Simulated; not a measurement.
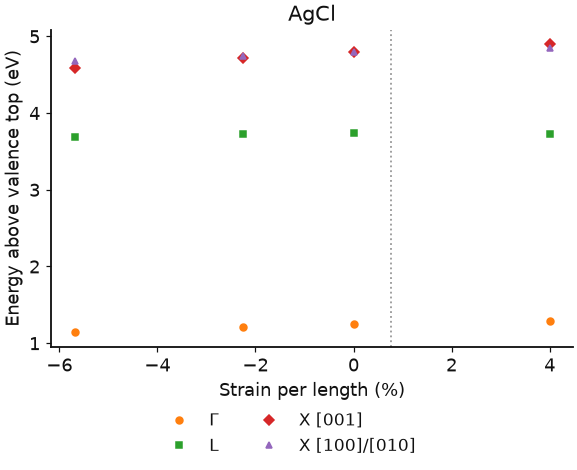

Lowest conduction level at each named k point, counted from the valence-band top at Γ. One run is left out (dotted line).

System: zincblende AgCl, space group F-43m (No. 216), 2 atoms in the primitive cell, relaxed with r2SCAN; unstrained, cubic a = 5.987 Å. The cell is strained along z with the other two lengths held; symmetry fixes the atoms. Points keep the names of the unstrained cell; those that the strain makes unlike carry their directions on the cubic axes x, y, z. Computed with an electronic-structure code: PBE, built-in PAW set, no spin polarisation, no spin-orbit coupling, 8×8×8 k mesh, 420 eV cutoff.

| strain | Γ (eV) | L (eV) | X [001] (eV) | X [100]/[010] (eV) |
| --- | --- | --- | --- | --- |
| −5.69 % | 1.14 | 3.69 | 4.59 | 4.68 |
| −2.26 % | 1.21 | 3.72 | 4.71 | 4.75 |
| 0 % | 1.25 | 3.74 | 4.80 | 4.80 |
| +4 % | 1.28 | 3.72 | 4.90 | 4.85 |

Question: Estimate the values at +0.77 %.

Answer: Fits through the other points give 1.26 eV at Γ, 3.74 eV at L, 4.82 eV at X [001] and 4.81 eV at X [100]/[010] (parabolas). The run itself gives 1.26, 3.74, 4.82 and 4.81 eV, within 0.01 eV of the estimates.

Question: How does the strain split the X points of the conduction band?

Answer: Unstrained, the X points are equivalent. At −5.69 % the lowest conduction level is 4.59 eV at X [001] and 4.68 eV at X [100]/[010] above the valence top, a splitting of 0.09 eV, or 15 meV for each 1 % of strain on average.

The strain splits the threefold valence top at Γ, and levels count from its highest part. LDA, GGA and most meta-GGA functionals understate gaps. The usual form of AgCl is rocksalt.

Run times: 5 timed runs behind this (PBE single point; inputs of 2 atoms) took 0.96 to 3.5 s of wall time each (median 1.5 s), on 2 to 4 threads of Arm Neoverse N1 (where recorded). Launch command of the longest: `dft run input.yaml --threads 2 --pin off --max-ram 2211MiB --backend cpu --events-out ev --progress --plain --runs-dir out`. Some hosts were shared with other jobs. The program was a development build.
